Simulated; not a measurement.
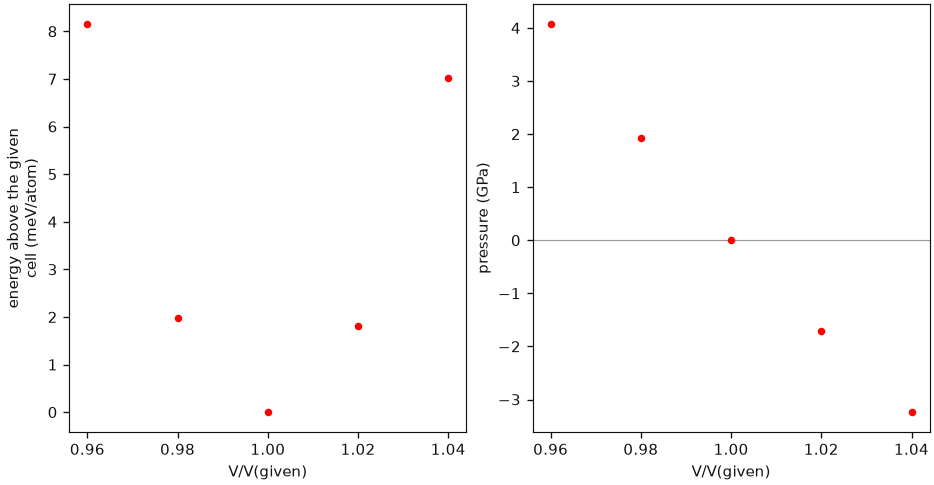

The figure shows the energy above the given cell and pressure against V/V(given) for LaC₂, space group I4/mmm (No. 139) (cell built by us, not taken from a database).

Cell as given: a = 4.281 Å, b = 4.281 Å, c = 4.281 Å, α = 125.63°, β = 125.63°, γ = 80.50°; 3 atoms.

Method: plane-wave density functional theory, PAW datasets, Gaussian smearing 0.05 eV: equation of state, the given zero-pressure cell scaled in volume with shape and atoms relaxed (as far as symmetry leaves them free). Level: revPBE with D4, no spin polarisation. The state reached is without moments.

```csv
setting,value
exact exchange fraction,0
fraction rule,fixed
exchange screening,0 1/Å
wave cutoff,420 eV
k mesh,8×8×8
```

V(given) is 16.66 Å³/atom.

**Where is the energy above the given cell lowest, and are there other minima?**

The lowest computed point is at V/V(given) 1.00 (0.00 meV/atom), and no other minimum shows among the points.

**How does the pressure vary with V/V(given)?**

It falls from 4.08 GPa at V/V(given) 0.96 to −3.24 GPa at 1.04, and changes sign near 1.00.

**What does the calculation give for the bulk modulus?**

90.8 GPa.

**What does the calculation give for the bulk modulus pressure slope?**

4.36.

**What does the calculation give for the gap on the k mesh?**

0 eV.

Keep in mind: no spin-orbit coupling, which matters for these elements.

Time and hardware: 5 of the runs behind this (inputs of 3 atoms) took 3.5 to 3.7 s of wall time each (median 3.6 s), on 4 threads of Arm Neoverse V2. Launch command: `dft run input.yaml --threads 4 --pin off --max-ram 6144MiB --backend cpu --events-out ev --progress --plain --runs-dir out`. The hosts were shared, and the program was a development build.
